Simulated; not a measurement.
## Geometry relaxation of Mo (part 2 of 2)

Mo (P-6m2, 6 atoms in the cell); DFT PBE, scalar-relativistic, plane waves, PAW, no spin polarisation; cutoff 420 eV, 18×18×4 k-mesh, Gaussian smearing of 0.1 eV. The structure was built on a prototype by a generator; it need not be a known phase. It belongs to a series of runs on one base structure; here: stacking ABABCB.

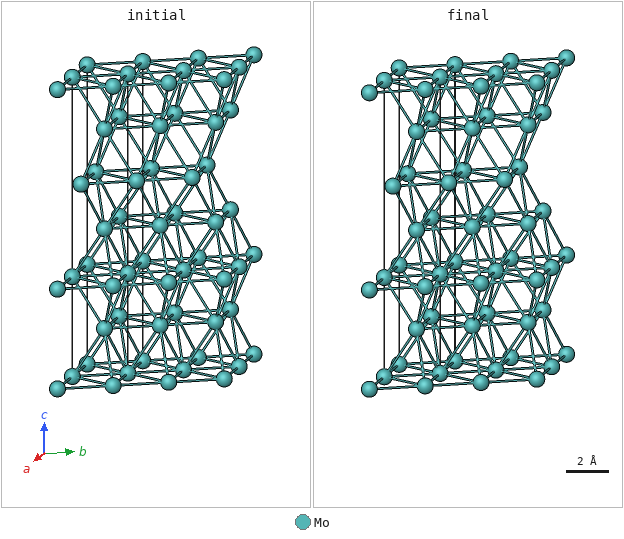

*Before (left) and after (right) the relaxation, at one scale (ball-and-stick view of the cell of the calculation, repeated 2 × 3 × 1, seen slightly off an axis).*

After 4 geometry steps the energy has fallen by 8.3 meV per cell of the calculation. The largest force component goes from 0.083 to under 0.0001 eV/Å. The pressure goes from −0.04 to 0.00 GPa. The line search rejected the trial step at point 1 (counted from 0) and went back. The largest moves relative to the cell, 0.011 Å, are those of Mo1 and Mo3. The volume changes by −0.2 %, with a = b 2.756 → 2.767 Å (+0.4 %), c 14.699 → 14.559 Å (−1.0 %). Among the contacts that change: Mo1–Mo6 2.921 → 2.899 Å, Mo1–Mo1 2.756 → 2.767 Å, Mo1–Mo2 2.921 → 2.915 Å. The space group stays P-6m2 (No. 187). A last SCF at the same geometry on a re-selected plane-wave basis shifts the energy by +0.1 meV per cell of the calculation. (Atoms are counted from 1 in the order of the input.)

```
basis re-selected at this cell: Δ(F+E_penalty+E_count) = +6.164e-5 eV, ΔP = -0.000 GPa vs the last step (what re-selecting the basis moved, of the pressure what is left beyond the Pulay correction that the steps carried, after the strain that the cell walked since its last selection, with what the two solves' SCF thresholds leave and, on support functions, any second-order correction that the steps lacked; it is no measure of the basis error at this ecutwfc). This SCF's stress stands 1.52e-3 GPa from its target on what of the cell is left free (relax.cell.stress_tol is 5.00e-2 GPa) and its largest allowed force component is 5.73e-5 eV/Å (relax.f_tol is 1.00e-2 eV/Å): within both
SCF converged after 8 iterations
Free energy (F): -29733.578597 eV
Harris-Foulkes:  -29733.578597 eV  (|F-HF|=3.64e-12)
Internal energy: -29733.539108 eV  (E = F + TS)
E sigma→0 (E₀):  -29733.558853 eV
Entropy (-TS):   -0.039490 eV (-6.582 meV/atom)
Fermi energy:    20.102980 eV
--- Per-component energies (eV) ---
  E_band       = -375.527185
  E_kinetic    = 2644.571910
  E_local      = -4857.339638  (includes V_loc(G=0)·N_el)
  E_nonlocal   = 859.026568
  E_hartree    = 1607.365850
  E_xc         = -1099.450346
  E_vxc        = -1372.081524  (∫ρ·V_xc dr)
  E_paw        = -19208.084813  (= ΣΔE_a)
  E_vpaw       = -864.436446  (= ΣTr[D̂ρ^β])
  E_aug_tail   = 0.000245  (compensation charges beyond the density's cutoff)
  E_ewald      = -9679.628884
  E_smearing   = -0.039490  (= −TS)
  E_closure    = -0.000000  (closes the sum)
  Σ components = -29733.578597   (vs F -29733.578597, Δ=0.00e0)
--- Forces (eV/Å), atoms counted from 1 ---
  atom   1  Mo     0.00000000    -0.00000000    -0.00005731
  atom   2  Mo    -0.00000000     0.00000000     0.00000000
  atom   3  Mo     0.00000000    -0.00000000     0.00005731
  atom   4  Mo     0.00000000     0.00000000    -0.00002444
  atom   5  Mo     0.00000000     0.00000000    -0.00000000
  atom   6  Mo    -0.00000000     0.00000000     0.00002444
  max |Σ_I F_I| component: 1.19e-17 eV/Å
--- Stress (GPa, compression-positive) ---
       -0.001517      -0.000000       0.000000
       -0.000000      -0.001517      -0.000000
        0.000000      -0.000000       0.001152
  P = ⅓ Tr σ = -0.0006 GPa (-0.006 kbar)
--- Band table (eV; the first three rows and the last of 111) ---
  k-point 0: bands = ["-40.7404", "-40.7025", "-40.6955", "-40.6239", "-40.6046", "-40.5695", "-15.3054", "-15.0468", "-15.0448", "-14.5150", "-14.4947", "-14.2212", "-14.1094", "-14.1094", "-14.0838", "-14.0838", "-14.0778", "-14.0778", "-14.0308", "-14.0308", "-14.0108", "-14.0108", "-13.9889", "-13.9889", "13.2935", "14.2175", "14.2205", "15.4037", "15.4056", "15.4141", "18.2124", "18.2532", "18.5342", "19.0369", "19.0632", "19.3692", "19.3692", "19.4200", "19.4200", "19.4728", "19.4728", "19.6243", "19.6243", "19.7347", "19.7347", "19.8983", "19.8983", "20.8269", "21.6232", "21.6232", "22.0902"]
  k-point 1: bands = ["-40.7379", "-40.7154", "-40.6803", "-40.6354", "-40.5957", "-40.5717", "-15.2879", "-15.1541", "-14.9182", "-14.6383", "-14.3888", "-14.2405", "-14.1079", "-14.1079", "-14.0915", "-14.0915", "-14.0687", "-14.0687", "-14.0365", "-14.0365", "-14.0067", "-14.0067", "-13.9901", "-13.9901", "13.3578", "13.8424", "14.6281", "15.2682", "15.4214", "15.4448", "18.1965", "18.3281", "18.5057", "18.5797", "19.3588", "19.3588", "19.4325", "19.4325", "19.4680", "19.4680", "19.6289", "19.6289", "19.6372", "19.7501", "19.7501", "19.8787", "19.8787", "20.6607", "21.6604", "21.6604", "21.9665"]
  k-point 2: bands = ["-40.7335", "-40.7244", "-40.6672", "-40.6479", "-40.5883", "-40.5751", "-15.2376", "-15.2353", "-14.7867", "-14.7717", "-14.3088", "-14.2877", "-14.1056", "-14.1056", "-14.0968", "-14.0968", "-14.0617", "-14.0617", "-14.0427", "-14.0427", "-14.0029", "-14.0029", "-13.9918", "-13.9918", "13.5432", "13.5485", "14.9978", "15.0047", "15.4367", "15.4397", "18.2840", "18.2982", "18.4152", "18.4513", "19.3522", "19.3522", "19.4313", "19.4313", "19.4764", "19.4764", "19.6263", "19.6263", "19.7800", "19.7800", "19.8483", "19.8483", "20.2007", "20.2400", "21.7236", "21.7236", "21.8581"]
  k-point 110: bands = ["-40.4525", "-40.4494", "-40.4493", "-40.4493", "-40.4153", "-40.4152", "-15.0652", "-15.0415", "-15.0273", "-15.0168", "-14.9667", "-14.9621", "-14.9613", "-14.9529", "-14.8895", "-14.8287", "-14.8191", "-14.8008", "-14.5151", "-14.5055", "-14.4915", "-14.4630", "-14.4362", "-14.3888", "16.4582", "16.6666", "17.0456", "17.0480", "17.1480", "17.3191", "17.5157", "17.5293", "17.7445", "17.8266", "17.8999", "18.0027", "18.8070", "18.8105", "18.8131", "18.9239", "18.9697", "18.9859", "20.3598", "20.4761", "20.4819", "21.1371", "21.4143", "21.8875", "22.9463", "22.9929", "23.1488"]
--- Relaxed structure (5 steps of the walk, 4 accepted, 1 SCFs on fresh bases) ---
  F+E_penalty+E_count = -29733.57859737 eV   max|allowed force component| = 5.731e-5 eV/Å   (the final SCF, on the basis selected at the relaxed cell)
  cell:  # Å, volume = 96.5212 Å³
    - [2.766838121503468, 2.8979738221217073e-11, 2.898709285529159e-19]
    - [-1.3834190607768313, 2.3961521013667286, -1.4493546427908764e-19]
    - [1.5459916572461724e-18, -2.05674423981848e-33, 14.558760769488398]
  atoms:
    - { symbol: Mo, position: [-1.2259223018129147e-17, -1.6961740654355394e-17, -0.0007760707660077925] }
    - { symbol: Mo, position: [0.3333333333333333, 0.6666666666666666, 0.16666666666666663] }
    - { symbol: Mo, position: [-1.2412399747728586e-17, -1.696174065435354e-17, 0.3341094040993411] }
    - { symbol: Mo, position: [0.3333333333333333, 0.6666666666666666, 0.5003012091417453] }
    - { symbol: Mo, position: [0.6666666666666669, 0.3333333333333333, 0.6666666666666666] }
    - { symbol: Mo, position: [0.3333333333333333, 0.6666666666666666, 0.8330321241915879] }
--- Löwdin populations: 6 sites ---
  site symbol       q [e]
     0     Mo     13.9294
     1     Mo     13.9360
     2     Mo     13.9294
     3     Mo     13.9340
     4     Mo     13.9360
     5     Mo     13.9340
  spilling = 0.004776 (of n_electrons = 84.000000)
```

File populations.tsv:
```
# site	symbol	l	j	q
# orbitals = lowdin
# n_electrons = 84.000000
# spilling = 0.004776
0	Mo	0_4S	-	1.946930
0	Mo	0_5S	-	0.737874
0	Mo	1_4P	-	5.984088
0	Mo	2_4D	-	5.260501
1	Mo	0_4S	-	1.947288
1	Mo	0_5S	-	0.738006
1	Mo	1_4P	-	5.984440
1	Mo	2_4D	-	5.266257
2	Mo	0_4S	-	1.946930
2	Mo	0_5S	-	0.737874
2	Mo	1_4P	-	5.984088
2	Mo	2_4D	-	5.260501
3	Mo	0_4S	-	1.946620
3	Mo	0_5S	-	0.729646
3	Mo	1_4P	-	5.984292
3	Mo	2_4D	-	5.273467
4	Mo	0_4S	-	1.946698
4	Mo	0_5S	-	0.744447
4	Mo	1_4P	-	5.983721
4	Mo	2_4D	-	5.261133
5	Mo	0_4S	-	1.946620
5	Mo	0_5S	-	0.729646
5	Mo	1_4P	-	5.984292
5	Mo	2_4D	-	5.273467
```

Trajectory as extended XYZ (Å, eV, eV/Å), 6 frames, from step=1 to step=6:
```
6
Lattice="2.7561 0.0000 0.0000 -1.3781 2.3869 0.0000 0.0000 0.0000 14.6995" Properties=species:S:1:pos:R:3:forces:R:3 step=1 energy=-29733.57039 pressure_GPa=-0.04
Mo    0.0000    0.0000    0.0000    0.0000   0.0000  -0.0833
Mo    0.0000    1.5912    2.4499    0.0000   0.0000   0.0000
Mo    0.0000    0.0000    4.8998    0.0000   0.0000   0.0833
Mo    0.0000    1.5912    7.3497    0.0000   0.0000  -0.0124
Mo    1.3781    0.7956    9.7996    0.0000   0.0000   0.0000
Mo    0.0000    1.5912   12.2495    0.0000   0.0000   0.0124
6
Lattice="2.7701 0.0000 0.0000 -1.3850 2.3990 0.0000 0.0000 0.0000 14.4416" Properties=species:S:1:pos:R:3:forces:R:3 step=2 energy=-29733.57019 pressure_GPa=1.16 accepted=F
Mo    0.0000    0.0000   -0.0347    0.0000   0.0000   0.2003
Mo    0.0000    1.5993    2.4069    0.0000   0.0000   0.0000
Mo    0.0000    0.0000    4.8486    0.0000   0.0000  -0.2003
Mo    0.0000    1.5993    7.2333    0.0000   0.0000   0.0497
Mo    1.3850    0.7997    9.6277    0.0000   0.0000   0.0000
Mo    0.0000    1.5993   12.0221    0.0000   0.0000  -0.0497
6
Lattice="2.7663 0.0000 0.0000 -1.3831 2.3957 0.0000 0.0000 0.0000 14.5737" Properties=species:S:1:pos:R:3:forces:R:3 step=3 energy=-29733.57855 pressure_GPa=-0.12
Mo    0.0000    0.0000   -0.0095    0.0000   0.0000  -0.0147
Mo    0.0000    1.5971    2.4290    0.0000   0.0000   0.0000
Mo    0.0000    0.0000    4.8674    0.0000   0.0000   0.0147
Mo    0.0000    1.5971    7.2907    0.0000   0.0000  -0.0040
Mo    1.3831    0.7986    9.7158    0.0000   0.0000   0.0000
Mo    0.0000    1.5971   12.1410    0.0000   0.0000   0.0040
6
Lattice="2.7665 0.0000 0.0000 -1.3833 2.3959 0.0000 0.0000 0.0000 14.5587" Properties=species:S:1:pos:R:3:forces:R:3 step=4 energy=-29733.57866 pressure_GPa=0.06
Mo    0.0000    0.0000   -0.0112    0.0000   0.0000   0.0005
Mo    0.0000    1.5972    2.4265    0.0000   0.0000   0.0000
Mo    0.0000    0.0000    4.8642    0.0000   0.0000  -0.0005
Mo    0.0000    1.5972    7.2836    0.0000   0.0000   0.0016
Mo    1.3833    0.7986    9.7058    0.0000   0.0000   0.0000
Mo    0.0000    1.5972   12.1281    0.0000   0.0000  -0.0016
6
Lattice="2.7668 0.0000 0.0000 -1.3834 2.3962 0.0000 0.0000 0.0000 14.5588" Properties=species:S:1:pos:R:3:forces:R:3 step=5 energy=-29733.57866 pressure_GPa=-0.00
Mo    0.0000    0.0000   -0.0113    0.0000   0.0000  -0.0001
Mo    0.0000    1.5974    2.4265    0.0000   0.0000   0.0000
Mo    0.0000    0.0000    4.8642    0.0000   0.0000   0.0001
Mo    0.0000    1.5974    7.2838    0.0000   0.0000   0.0000
Mo    1.3834    0.7987    9.7058    0.0000   0.0000   0.0000
Mo    0.0000    1.5974   12.1279    0.0000   0.0000   0.0000
6
Lattice="2.7668 0.0000 0.0000 -1.3834 2.3962 0.0000 0.0000 0.0000 14.5588" Properties=species:S:1:pos:R:3:forces:R:3 step=6 energy=-29733.57860 pressure_GPa=-0.00
Mo    0.0000    0.0000   -0.0113    0.0000   0.0000  -0.0001
Mo    0.0000    1.5974    2.4265    0.0000   0.0000   0.0000
Mo    0.0000    0.0000    4.8642    0.0000   0.0000   0.0001
Mo    0.0000    1.5974    7.2838    0.0000   0.0000   0.0000
Mo    1.3834    0.7987    9.7058    0.0000   0.0000   0.0000
Mo    0.0000    1.5974   12.1279    0.0000   0.0000   0.0000
```

This output came from the following input.

Input:
```yaml
crystal:
  lattice:
    - [2.7561238533, 0.0, 0.0]
    - [-1.3780619267, 2.386873273, 0.0]
    - [0.0, 0.0, 14.6994543567]
  atoms:
    - { symbol: Mo, position: [0.0, 0.0, 0.0] }
    - { symbol: Mo, position: [0.3333333333, 0.6666666667, 0.1666666667] }
    - { symbol: Mo, position: [0.0, 0.0, 0.3333333333] }
    - { symbol: Mo, position: [0.3333333333, 0.6666666667, 0.5] }
    - { symbol: Mo, position: [0.6666666667, 0.3333333333, 0.6666666667] }
    - { symbol: Mo, position: [0.3333333333, 0.6666666667, 0.8333333333] }
basis:
  ecutwfc: 420
kpoints:
  mp_grid: { grid: [18, 18, 4] }
hamiltonian:
  xc: pbe
scf:
  occupations: { method: gaussian, width: 0.1 }
output:
  forces: true
  stress: true
  eigenvalues: true
  populations: true
relax:
  adjacent_minimum: "off"
  f_tol: 0.01
  max_steps: 45
  cell: { stress_tol: 0.05 }
```

Launch command:
```bash
dft run input.yaml --threads 1 --pin off --max-ram 2560MiB --backend cpu --events-out ev --progress --plain --runs-dir out
```

Key numbers:

| quantity | value |
| --- | --- |
| outcome | converged |
| space group (tolerance 0.01 Å) | P-6m2 (187) |
| electrons treated | 84 |
| free energy | −29733.5786 eV |
| Fermi energy | 20.103 eV |
| gap on the k-point mesh | none (metallic) |
| pressure | 0.00 GPa |
| final volume | 96.52 Å³ |
| largest force (length of the vector) at the end | under 0.001 eV/Å |
| final cell | a = 2.767 Å, b = 2.767 Å, c = 14.559 Å, α = 90.00°, β = 90.00°, γ = 120.00° |
| hardware | 1 thread of Intel Xeon @ 2.50GHz (Skylake/Cascade Lake), 189 GiB of memory available, shared host |
| wall time | 9.9 min |
| peak memory | 0.65 GiB |
